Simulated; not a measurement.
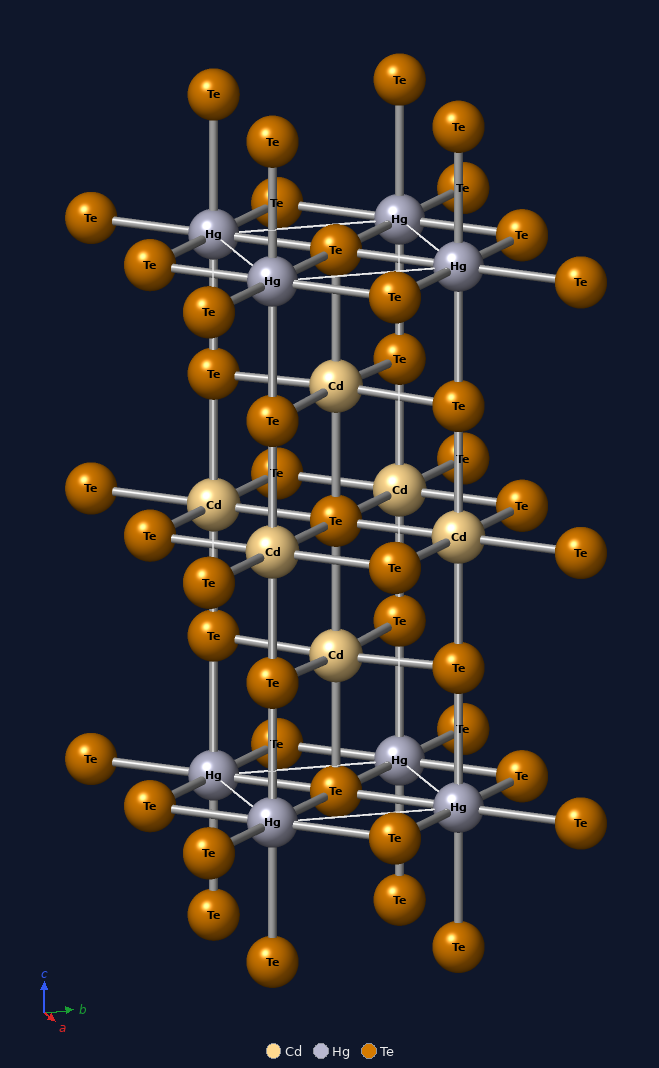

We look at a ball-and-stick model of the crystal slightly off an axis. Thin lines show the simulation cell, with boundary atoms drawn in all their periodic places. A few atoms beyond the faces are included.

```yaml
crystal:
  lattice:
    - [4.31807, 0.00000, 0.00000]
    - [0.00000, 4.31807, 0.00000]
    - [0.00000, 0.00000, 12.37941]
  atoms:
    - { symbol: Cd, position: [0.50000, 0.50000, 0.25096] }
    - { symbol: Cd, position: [0.00000, 0.00000, 0.50000] }
    - { symbol: Cd, position: [0.50000, 0.50000, 0.74904] }
    - { symbol: Hg, position: [0.00000, 0.00000, 0.00000] }
    - { symbol: Te, position: [0.00000, 0.00000, 0.25798] }
    - { symbol: Te, position: [0.50000, 0.50000, 0.50000] }
    - { symbol: Te, position: [0.00000, 0.00000, 0.74202] }
    - { symbol: Te, position: [0.50000, 0.50000, 0.00000] }
```

Electronic-structure method: unnamed code, DFT PBE, scalar-relativistic, plane waves, PAW. Parameters: an energy cutoff of 420 eV, k-grid 10×10×4, Gaussian smearing of 0.1 eV, no spin polarisation.

What are the atomic charges by Bader's partition?

Cd +0.54 e; Hg +0.10 e; Te -0.53 to -0.23 e.

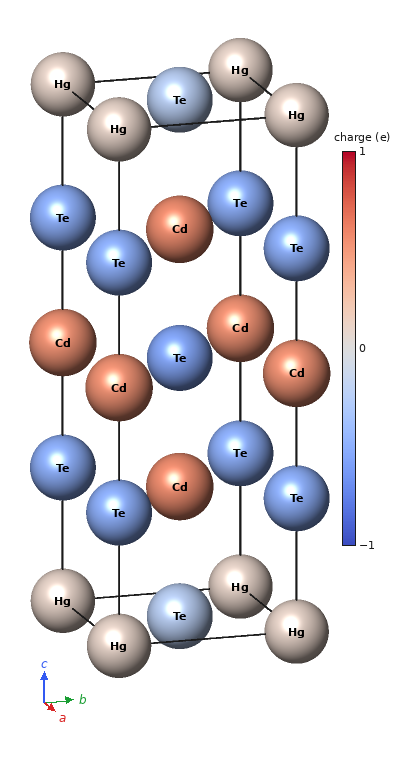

The atoms coloured by those charges.

Provenance: a structure type filled with these elements by a generator (whether the compound takes this form wasn't checked). Earlier steps of the study, as a rule a relaxation of our own, may have changed the cell and positions, so they can lie some per cent off the listed ones. The program was used for an electronic-structure calculation on it.

Time and hardware: the PBE single point behind this (8 atoms in its input) needed 7.6 min on one thread of Intel Xeon at 2.5 GHz (Skylake/Cascade Lake), with a peak memory of 1.8 GiB. Command: `dft run input.yaml --threads 1 --pin off --max-ram 2560MiB --backend cpu --events-out ev --progress --plain --runs-dir out`. The host was shared, and the program was a development build.
